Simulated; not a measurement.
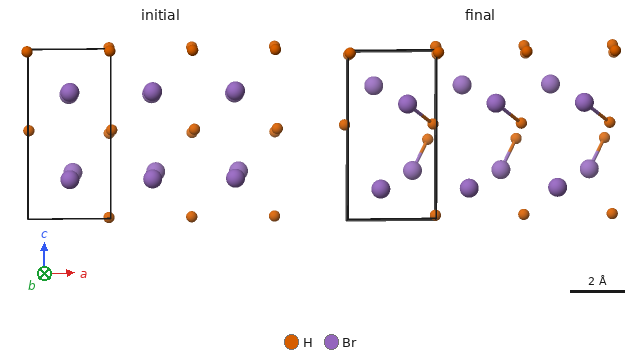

The structure of solid HBr (built on the caesium chloride_221 type) (coarse preliminary run) before (left) and after (right) a relaxation, at one scale.

Style: ball-and-stick. Shown: the cell of the calculation, repeated 3 × 1 × 1 with one cell outlined, along the b axis.

Theory: DFT PBE, scalar-relativistic, plane waves, PAW.

Input file:
```yaml
crystal:
  lattice:
    - [-0.0072451862, 0.014260748, 3.0793640428]
    - [5.9867063775, -0.0457634811, -0.0144903724]
    - [-0.0457634811, 6.3095835361, 0.0285214959]
  atoms:
    - { symbol: H, position: [0.9806959857, -0.0196586387, 0.5025120433] }
    - { symbol: H, position: [-0.0122635173, 0.0009589682, 0.9868326517] }
    - { symbol: H, position: [0.0098662051, 0.4826396679, 0.5216082297] }
    - { symbol: H, position: [-0.0231352539, 0.5228732707, 0.0061260612] }
    - { symbol: Br, position: [0.5052802983, 0.2488606054, 0.2307979103] }
    - { symbol: Br, position: [0.5054629338, 0.2519408187, 0.7456045641] }
    - { symbol: Br, position: [0.5415080421, 0.7681134021, 0.2736592762] }
    - { symbol: Br, position: [0.4925853063, 0.7442719056, 0.7328592636] }
basis:
  ecutwfc: 420
kpoints:
  mp_grid: { grid: [8, 4, 4] }
hamiltonian:
  xc: pbe
scf:
  occupations: { method: gaussian, width: 0.1 }
output:
  forces: true
  stress: true
  eigenvalues: true
relax:
  adjacent_minimum: "off"
  f_tol: 0.015
  max_steps: 120
  cell: { stress_tol: 0.15 }
```

Command:
```bash
dft run input.yaml --threads 1 --pin off --max-ram 2560MiB --backend cpu --events-out ev --progress --plain --runs-dir out
```

Question: Summarise the run.

Answer: The run was cut off at its time limit before the relaxation converged, so the last structure is only a point on the way. Br8 moves most relative to the cell: 0.74 Å along [−3 0 1]. By element the largest moves are Br 0.74 Å, H 0.34 Å. The drawn cell changes as follows: a 3.079 → 3.287 Å (+6.7 %), b 5.987 → 5.870 Å (−2.0 %), c 6.310 → 6.276 Å (−0.5 %), α 90.9° → 92.0°, β 89.5° → 89.3°, γ 90.3° → 91.4°; the volume changes by +4.0 %. Near-neighbour distances that change, for instance: H3–Br6 2.513 → 1.696 Å, H1–Br7 2.344 → 1.594 Å, Br7–Br8 2.906 → 3.478 Å, Br5–Br7 2.898 → 3.284 Å. New near contacts form: H1–Br7 (2.34 → 1.59 Å), H3–Br6 (2.51 → 1.70 Å). The space group stays P1 (No. 1). Over 4 geometry steps the energy falls by 6.766 eV per cell of the calculation. The largest force component goes from 0.94 to 1.8 eV/Å. Pressure: 1.63 GPa at the start and 1.09 GPa at the end. Cost: 83 s on 1 thread of Intel(R) Xeon(R) Platinum 8375C CPU @ 2.90GHz (Ice Lake) (shared host), peak memory 0.48 GiB.
